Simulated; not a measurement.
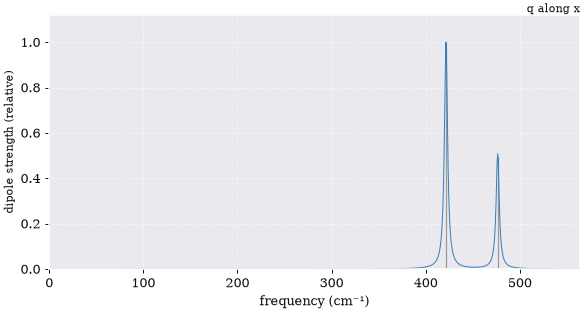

The figure shows the polar optical modes, transverse and longitudinal, approaching the zone centre along x for AlP, space group F-43m (No. 216) (cell built by us, not taken from a database). Lines are broadened by Lorentzians of 4 cm⁻¹ full width; the spectrum is scaled to its strongest line.

Starting cell:
```
CELL_PARAMETERS angstrom
0.00000 2.75760 2.75760
2.75760 0.00000 2.75760
2.75760 2.75760 0.00000
ATOMIC_POSITIONS crystal
Al 0.00000 0.00000 0.00000
P 0.25000 0.25000 0.25000
```

How it was computed, with an electronic-structure code: optical phonons of an insulator on the approach to the zone centre along x, y and z with the field of polar modes, imaginary frequencies are negative; plane waves with PAW datasets. Level: PBEsol, no spin polarisation.

```
    setting   value
wave cutoff  420 eV
     k mesh   8×8×8
occupations   fixed
   pressure  -2 GPa
```

Question: Which of the stronger lines are transverse and which longitudinal?

Answer: The transverse (TO, twofold) lines lie at 421.5 and the longitudinal (LO) ones at 476.4 cm⁻¹, the same along x, y and z by the cubic symmetry.

Caveats: response not fully shown to be converged on the k mesh.

The PBEsol phonon run behind this took 26 s on one thread of Intel Xeon Platinum 8259CL (Skylake/Cascade Lake), with a peak memory of 0.5 GiB. Launch command: `dft run input.yaml --threads 1 --pin off --max-ram 1228MiB --backend cpu --events-out ev --progress --plain --runs-dir out`. The host was shared, so the time is rough. The program was a development build.
